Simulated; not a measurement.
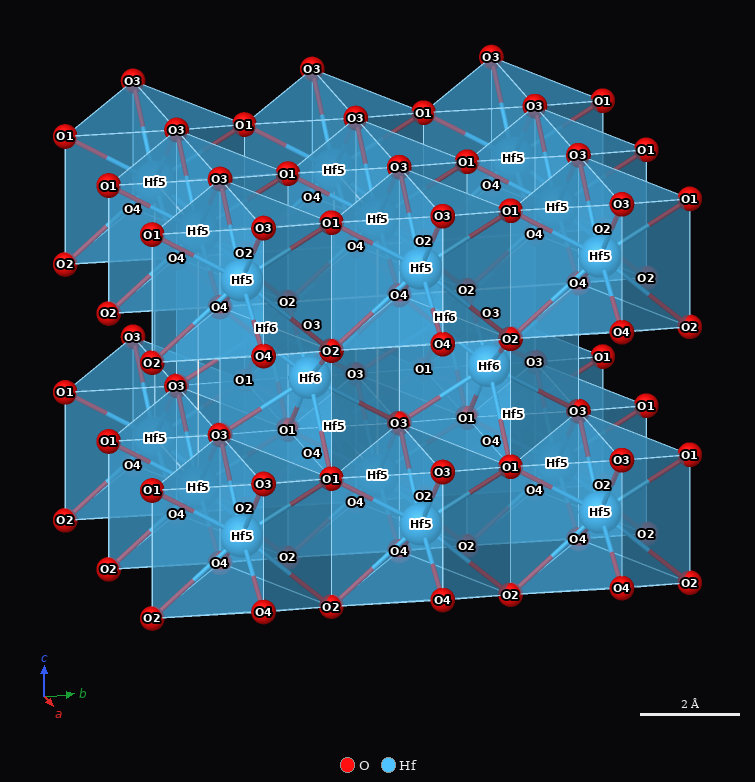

**Figure 1.** The structure as given in the input (polyhedral view of the cell of the calculation, repeated 2 × 2 × 1, seen slightly off an axis; polyhedra are completed across the faces of the cell; atoms are numbered from 1 in the order of the input).

## Two runs on HfO₂

System: HfO₂ (6 atoms in the cell).
Method of run A: DFT with PBE, PAW plane waves, no spin polarisation.

The structure is a generated one, with these elements put on the sites of a known structure type; it need not be a known phase. Text and figures count atoms from 1; the logs count them from 0 in places.

## Input file, run A
```yaml
crystal:
  lattice:
    - [3.754008, 0.0, 0.0]
    - [0.0, 3.754008, 0.0]
    - [0.0, 0.0, 5.416913]
  atoms:
    - { symbol: O, position: [0.0, 0.5, 0.201] }
    - { symbol: O, position: [0.0, 0.5, 0.701] }
    - { symbol: O, position: [0.5, 0.0, 0.299] }
    - { symbol: O, position: [0.5, 0.0, 0.799] }
    - { symbol: Hf, position: [0.0, 0.0, 0.0] }
    - { symbol: Hf, position: [0.5, 0.5, 0.5] }
  symmetry: { tolerance: 0.0003 }
kpoints:
  mp_grid: { grid: [5, 5, 4], shift: [0, 0, 0] }
magnetization:
  spin_polarized: false
scf:
  occupations: { method: fermi_dirac }
hamiltonian:
  pseudopotentials: { kind: paw }
  xc: pbe
basis:
  ecutwfc: 420
output:
  forces: true
  stress: true
  eigenvalues: true
relax:
  max_steps: 40
  cell: {}
```

Launched with:
```bash
dft run input.yaml --threads 1 --pin off --max-ram 2560MiB --backend cpu --events-out ev --progress --plain --runs-dir out
```

Hardware: 1 thread of Intel Xeon (Emerald Rapids), 128 GiB of memory available, shared host.

## Output, shortened to warnings, some set-up lines, iterations and results (run A)
```
Basis set: ecut = 420 eV, 1475 PW (Γ), exchange–correlation on 54×54×80 points (8 copies of the dense FFT grid, shifted against one another)
Symmetry: 16 space group operations
k-points: 18 of 100
Initial density: superposition of atomic densities (neutral atoms: chi_scale 0, normalization atom), corrected by the library's trained network
[...]
SCF iter   1: F=—  HF=-33722.366842 eV  |F-HF|=—  |Δ(HF+E_count)|=         —  Δρ=2.48e-3  dr2=1.24e-3  ethr=1.77e-3  ⟨swp⟩=5.0  Hψ=2583  notcnv=0
SCF iter   2: F=—  HF=-33722.368473 eV  |F-HF|=—  |Δ(HF+E_count)|=   1.63e-3  Δρ=1.30e-3  dr2=3.74e-4  ethr=1.63e-6  ⟨swp⟩=2.9  Hψ=1694  notcnv=0
SCF iter   3: F=—  HF=-33722.368800 eV  |F-HF|=—  |Δ(HF+E_count)|=   3.27e-4  Δρ=4.89e-4  dr2=1.23e-4  ethr=4.92e-7  ⟨swp⟩=2.0  Hψ=1368  notcnv=0  defer=2
SCF iter   4: F=—  HF=-33722.368771 eV  |F-HF|=—  |Δ(HF+E_count)|=   2.94e-5  Δρ=1.33e-4  dr2=6.91e-6  ethr=1.61e-7  ⟨swp⟩=2.0  Hψ=1300  notcnv=0
SCF iter   5: F=—  HF=-33722.368726 eV  |F-HF|=—  |Δ(HF+E_count)|=   4.50e-5  Δρ=4.90e-5  dr2=1.62e-6  ethr=9.09e-9  ⟨swp⟩=2.0  Hψ=1263  notcnv=0
[... 65 lines ...]
SCF iter   5: F=—  HF=-33723.039893 eV  |F-HF|=—  |Δ(HF+E_count)|=   1.20e-8  Δρ=1.59e-6  dr2=1.89e-9  ethr=1.17e-11  ⟨swp⟩=2.0  Hψ=1493  notcnv=0
SCF iter   6: F=—  HF=-33723.039893 eV  |F-HF|=—  |Δ(HF+E_count)|=   1.73e-9  Δρ=6.78e-7  dr2=2.07e-10  ethr=2.48e-12  ⟨swp⟩=2.0  Hψ=1368  notcnv=0
SCF iter   7: F=-33723.039893 eV  HF=-33723.039893 eV  |F-HF|=7.28e-12  |Δ(HF+E_count)|=  5.82e-11  Δρ=1.92e-7  dr2=1.21e-11  ethr=1.00e-12  ⟨swp⟩=4.6  Hψ=3089  notcnv=0
SCF 9 converged in 7 iterations: F = -33723.039893 eV  dr2 = 1.21e-11
relax step   9: F+E_penalty+E_count = -33723.03989347 eV  Δ(F+E_penalty+E_count) = +9.743e-4 eV  max|allowed force component| = 1.128e-4 eV/Å  Δτ_max = 0.0000 Å  P = -0.028 …
basis re-selected at this cell: Δ(F+E_penalty+E_count) = +9.743e-4 eV, ΔP = -0.013 GPa vs the last step (what re-selecting the basis moved, of the pressure what is left beyond the Pulay correction that the steps carried, after the strain that the cell walked since its last selection, with what the …
SCF converged after 7 iterations
Free energy (F): -33723.039893 eV
Harris-Foulkes:  -33723.039893 eV  (|F-HF|=7.28e-12)
Internal energy: -33723.039893 eV  (E = F + TS)
E sigma→0 (E₀):  -33723.039893 eV
Fermi energy:    16.785022 eV
--- Per-component energies (eV) ---
  E_band       = 29.357027
  E_kinetic    = 1541.910760
  E_local      = -11846.830332  (includes V_loc(G=0)·N_el)
  E_nonlocal   = -2294.354219
  E_hartree    = 5414.266984
  E_xc         = -895.048692
  E_vxc        = -908.921132  (∫ρ·V_xc dr)
  E_paw        = -14485.875949  (= ΣΔE_a)
  E_vpaw       = 2709.008015  (= ΣTr[D̂ρ^β])
  E_aug_tail   = 0.010033  (compensation charges beyond the density's cutoff)
  E_ewald      = -11157.118478
  E_smearing   = -0.000000  (= −TS)
  E_closure    = 0.000000  (closes the sum)
  Σ components = -33723.039893   (vs F -33723.039893, Δ=0.00e0)
--- Forces (eV/Å), atoms counted from 1 ---
  atom   1  O      0.00000000     0.00000000    -0.00011284
  atom   2  O      0.00000000     0.00000000    -0.00011284
  atom   3  O      0.00000000     0.00000000     0.00011284
  atom   4  O      0.00000000     0.00000000     0.00011284
  atom   5  Hf     0.00000000     0.00000000     0.00000000
  atom   6  Hf     0.00000000     0.00000000     0.00000000
  max |Σ_I F_I| component: 0.00e0 eV/Å
--- Stress (GPa, compression-positive) ---
       -0.025359       0.000000       0.000000
        0.000000      -0.025359       0.000000
        0.000000       0.000000      -0.032947
  P = ⅓ Tr σ = -0.0279 GPa (-0.279 kbar)
--- Relaxed structure (7 steps of the walk, 7 accepted, 2 SCFs on fresh bases) ---
  F+E_penalty+E_count = -33723.03989347 eV   max|allowed force component| = 1.128e-4 eV/Å   (the final SCF, on the basis selected at the relaxed cell)
  cell:  # Å, volume = 68.4038 Å³
    - [3.604523592858727, -2.2901999840959474e-33, 0.0]
    - [-9.267320865876624e-34, 3.604523592858727, 0.0]
    - [0.0, 0.0, 5.264831328162281]
  atoms:
    - { symbol: O, position: [1.269222238027468e-36, 0.5, 0.19319804712768202] }
[...]
```

For run B the input was changed thus:
```diff
-  mp_grid: { grid: [5, 5, 4], shift: [0, 0, 0] }
+  mp_grid: { grid: [4, 4, 3], shift: [0, 0, 0] }
-  ecutwfc: 420
+  ecutwfc: "40.4 Ry"
+  write_density: true
+  write_potential: true
+  elf: true
+  volumetric_format: npy
```

What does this change do to the results?

The free energy of run B is 4.3 meV per atom lower, the joint effect of these numerical settings. The SCF takes 46 iterations over all geometry steps against 57. The irreducible k-points go from 18 to 12.

## Output, shortened to warnings, some set-up lines, iterations and results (run B)
```
Basis set: ecut = 549.6700021689576 eV, 2213 PW (Γ), exchange–correlation on 60×60×90 points (8 copies of the dense FFT grid, shifted against one another)
Symmetry: 16 space group operations
k-points: 12 of 48
Initial density: superposition of atomic densities (neutral atoms: chi_scale 0, normalization atom), corrected by the library's trained network
[...]
SCF iter   1: F=—  HF=-33722.391733 eV  |F-HF|=—  |Δ(HF+E_count)|=         —  Δρ=2.65e-3  dr2=1.30e-3  ethr=1.77e-3  ⟨swp⟩=5.2  Hψ=1740  notcnv=0
SCF iter   2: F=—  HF=-33722.393337 eV  |F-HF|=—  |Δ(HF+E_count)|=   1.60e-3  Δρ=1.41e-3  dr2=4.73e-4  ethr=1.72e-6  ⟨swp⟩=2.6  Hψ=1117  notcnv=0
SCF iter   3: F=—  HF=-33722.393528 eV  |F-HF|=—  |Δ(HF+E_count)|=   1.91e-4  Δρ=6.50e-4  dr2=9.06e-5  ethr=6.23e-7  ⟨swp⟩=2.0  Hψ=848  notcnv=0  defer=1
SCF iter   4: F=—  HF=-33722.393685 eV  |F-HF|=—  |Δ(HF+E_count)|=   1.57e-4  Δρ=1.08e-4  dr2=4.91e-6  ethr=1.19e-7  ⟨swp⟩=2.0  Hψ=891  notcnv=0
SCF iter   5: F=—  HF=-33722.393694 eV  |F-HF|=—  |Δ(HF+E_count)|=   8.66e-6  Δρ=2.99e-5  dr2=7.38e-7  ethr=6.46e-9  ⟨swp⟩=2.0  Hψ=867  notcnv=0
[... 50 lines ...]
SCF iter   5: F=—  HF=-33723.065605 eV  |F-HF|=—  |Δ(HF+E_count)|=   4.29e-9  Δρ=1.85e-6  dr2=2.83e-9  ethr=8.39e-12  ⟨swp⟩=2.0  Hψ=854  notcnv=0
SCF iter   6: F=—  HF=-33723.065605 eV  |F-HF|=—  |Δ(HF+E_count)|=   3.16e-9  Δρ=4.93e-7  dr2=1.36e-10  ethr=3.73e-12  ⟨swp⟩=2.0  Hψ=875  notcnv=0
SCF iter   7: F=-33723.065605 eV  HF=-33723.065605 eV  |F-HF|=1.46e-11  |Δ(HF+E_count)|=  2.18e-10  Δρ=8.07e-8  dr2=2.20e-12  ethr=1.00e-12  ⟨swp⟩=5.8  Hψ=2459  notcnv=0
SCF 7 converged in 7 iterations: F = -33723.065605 eV  dr2 = 2.20e-12
relax step   7: F+E_penalty+E_count = -33723.06560459 eV  Δ(F+E_penalty+E_count) = +1.674e-3 eV  max|allowed force component| = 3.297e-3 eV/Å  Δτ_max = 0.0000 Å  P = +0.013 …
basis re-selected at this cell: Δ(F+E_penalty+E_count) = +1.674e-3 eV, ΔP = +0.007 GPa vs the last step (what re-selecting the basis moved, of the pressure what is left beyond the Pulay correction that the steps carried, after the strain that the cell walked since its last selection, with what the …
SCF converged after 7 iterations
Free energy (F): -33723.065605 eV
Harris-Foulkes:  -33723.065605 eV  (|F-HF|=1.46e-11)
Internal energy: -33723.065605 eV  (E = F + TS)
E sigma→0 (E₀):  -33723.065605 eV
Fermi energy:    16.782423 eV
--- Per-component energies (eV) ---
  E_band       = 29.711547
  E_kinetic    = 1541.161659
  E_local      = -11843.835335  (includes V_loc(G=0)·N_el)
  E_nonlocal   = -2293.050789
  E_hartree    = 5413.277701
  E_xc         = -894.868712
  E_vxc        = -908.692987  (∫ρ·V_xc dr)
  E_paw        = -14486.632452  (= ΣΔE_a)
  E_vpaw       = 2707.570957  (= ΣTr[D̂ρ^β])
  E_aug_tail   = 0.002522  (compensation charges beyond the density's cutoff)
  E_ewald      = -11159.120200
  E_smearing   = -0.000000  (= −TS)
  E_closure    = 0.000000  (closes the sum)
  Σ components = -33723.065605   (vs F -33723.065605, Δ=0.00e0)
--- Forces (eV/Å), atoms counted from 1 ---
  atom   1  O      0.00000000     0.00000000    -0.00329677
  atom   2  O      0.00000000     0.00000000    -0.00329677
  atom   3  O      0.00000000     0.00000000     0.00329677
  atom   4  O      0.00000000     0.00000000     0.00329677
  atom   5  Hf     0.00000000     0.00000000     0.00000000
  atom   6  Hf     0.00000000     0.00000000     0.00000000
  max |Σ_I F_I| component: 6.94e-18 eV/Å
--- Stress (GPa, compression-positive) ---
        0.005741       0.000000       0.000000
        0.000000       0.005741       0.000000
        0.000000       0.000000       0.028602
  P = ⅓ Tr σ = 0.0134 GPa (0.134 kbar)
--- Relaxed structure (6 steps of the walk, 6 accepted, 1 SCFs on fresh bases) ---
  F+E_penalty+E_count = -33723.06560459 eV   max|allowed force component| = 3.297e-3 eV/Å   (the final SCF, on the basis selected at the relaxed cell)
  cell:  # Å, volume = 68.3736 Å³
    - [3.6043556563011334, 2.5138939360309007e-33, 0.0]
    - [2.5138939360309007e-33, 3.6043556563011334, 0.0]
    - [0.0, 0.0, 5.262996032909866]
  atoms:
    - { symbol: O, position: [1.3493836425344635e-35, 0.49999999999999994, 0.1934064169178599] }
[...]
```

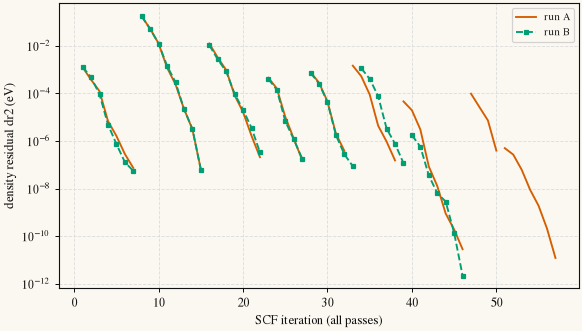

**Figure 2.** Convergence of the two runs: density residual dr2 against the SCF iteration. A break in a curve parts two SCF passes. Run A takes 57 iterations in all, and run B takes 46.

## The two runs side by side

```csv
quantity,run A,run B
outcome,converged,converged
free energy per atom (eV),−5620.5066,−5620.5109
gap on the mesh (eV),4.67,4.68
pressure (GPa),−0.03,0.01
volume per atom (Å³),11.40,11.40
largest force (eV/Å),0.000,0.003
SCF iterations,57,46
irreducible k-points,18,12
wall time (shared host),23 s,21 s
```

For both runs: Spin–orbit coupling is left out, which matters for Hf. For run B: These settings are looser than, or depart from, a standard set-up, so the numbers are not reference values for this system.
